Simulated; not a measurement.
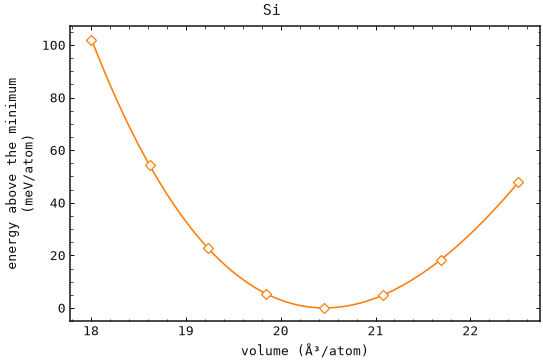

Plotted: energy above the minimum against volume for Si, space group Fd-3m (No. 227).

Structure:
```yaml
crystal:
  lattice:
    - [3.20088, -1.93410, 0.98715]
    - [3.20088, 1.93410, 0.98715]
    - [0.27160, 0.00000, 6.69374]
  atoms:
    - { symbol: Si, position: [0.06250, 0.56250, 0.81250] }
    - { symbol: Si, position: [0.43750, 0.93750, 0.68750] }
    - { symbol: Si, position: [0.93750, 0.43750, 0.18750] }
    - { symbol: Si, position: [0.56250, 0.06250, 0.31250] }
```

Computed with an electronic-structure code: third-order Birch-Murnaghan fit to density functional energies at scaled volumes of the given relaxed cell, shape and atoms relaxed at each volume (as far as symmetry leaves them free); energies count from the fitted minimum; plane waves with PAW datasets, Γ-centred k mesh. Level: PBE, no spin polarisation.

- wave cutoff: 420 eV
- k mesh: 8×8×4
- occupations: Gaussian
- smearing width: 0.02 eV

From this curve and the settings, what does the calculation give for the pressure and gap on the k mesh at the same points?

The pressure falls from 14.88 GPa at volume 18.005 Å³/atom to −6.87 GPa at 22.507 Å³/atom, and changes sign near 20.46 Å³/atom. The gap on the k mesh stays open and runs from 0.420 eV at volume 18.005 Å³/atom to 0.786 eV at 22.507 Å³/atom.

| volume (Å³/atom) | pressure (GPa) | gap on the k mesh (eV) |
| --- | --- | --- |
| 18.005 | 14.88 | 0.420 |
| 18.619 | 10.24 | 0.484 |
| 19.233 | 6.28 | 0.543 |
| 19.847 | 2.89 | 0.598 |
| 20.461 | 0.00 | 0.647 |
| 21.074 | −2.46 | 0.693 |
| 21.688 | −4.56 | 0.735 |
| 22.507 | −6.87 | 0.786 |

Limits of the calculation: a crossing between the sampled k points may be missed; coarse k mesh; structure snapped to symmetry.

Wall time of the runs with 4 atoms in the input, where recorded: PBE cell relaxation, 9.9 s; PBE fixed-volume relaxation (7 runs), 9.9 to 11 s each. They ran on one thread of Arm Neoverse V1. Launch command: `dft run input.yaml --threads 1 --pin off --max-ram 2560MiB --backend cpu --events-out ev --progress --plain --runs-dir out`. Each time covers all that its run computed. The hosts were shared with other jobs. The program was a development build.
